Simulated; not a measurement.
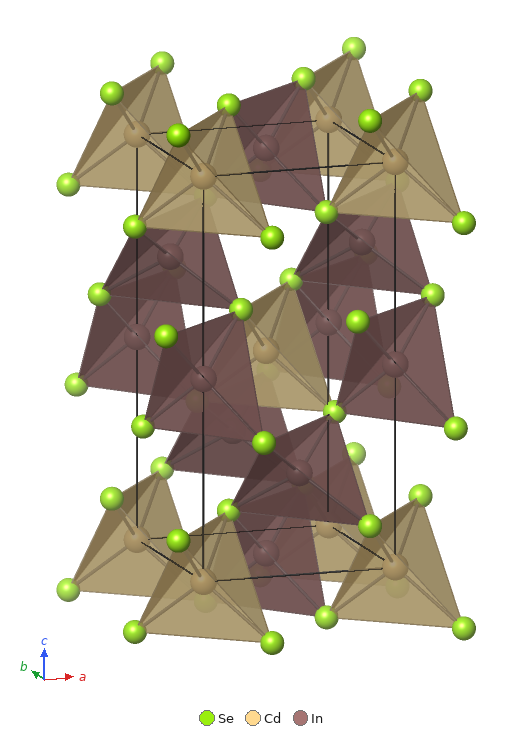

A polyhedral rendering, viewed slightly off an axis. One conventional unit cell is framed, with atoms on its boundary repeated. Some atoms of the next cells are drawn as well. Cell: a = 5.82 Å, b = 5.82 Å, c = 11.92 Å, α = 90.00°, β = 90.00°, γ = 90.00°.

The cell started as a generated cell, made by putting these elements into a known structure type (the compound may or may not exist in this form). The atoms were relaxed in a fixed cell with the program, DFT, PAW plane waves, PBE.

Question: Give a description of the structure.

Answer: The formula is CdIn₂Se₄. Its lattice is body-centred tetragonal, its space group I-4 (No. 82). It has 14 atoms to the cell (2 Cd, 4 In, 8 Se). The polyhedra are CdSe4 tetrahedra and InSe4 tetrahedra; they share corners. Each Se atom is coordinated by two In and one Cd in a trigonal pyramidal arrangement (about 2.6 Å to In, 2.7 Å to Cd). Cd is linked to four Se in a distorted tetrahedral arrangement at about 2.7 Å. Each In atom has four Se in a distorted tetrahedral arrangement at about 2.6 Å around it. The bonds build a three-dimensional framework.

Theory: DFT, PAW plane waves, PBE. Numerical settings: a 420 eV plane-wave basis, k-points about 0.30 Å⁻¹ apart, Gaussian smearing of 0.027 eV, no spin polarisation.

Question: What does the calculation say: metal or gapped?

Answer: A semiconductor at this level, with a gap of 0.89 eV on the k-mesh.

Question: What does a Bader analysis give?

Answer: Cd +0.68 e; In +1.01 e; Se -0.67 e.

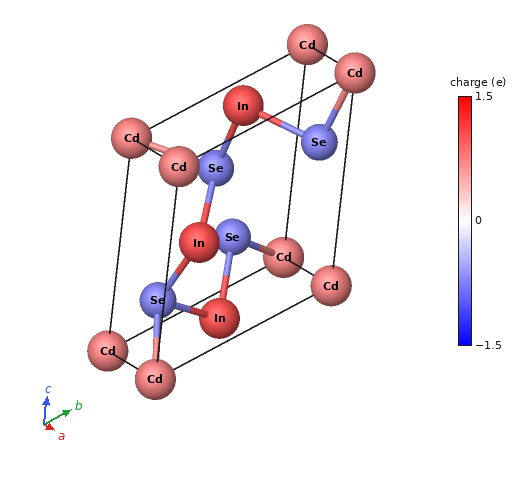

The atoms coloured by those charges. The run's cell of 7 atoms is drawn, so axes and origin can differ from the first picture.

Question: Do the forces and the stress vanish for this geometry?

Answer: No. All forces vanish to within 0.01 eV/Å. The pressure is 1.4 GPa, so the cell would expand.

The run behind this (7 atoms in its input) needed 2 min on 2 threads of Arm Neoverse N1, with a peak memory of 0.63 GiB. Launch command: `dft run input.yaml --threads 2 --pin off --max-ram 3584MiB --backend cpu --events-out ev --progress --plain --runs-dir out`. The host was shared, so the time is rough. The program was a development build.
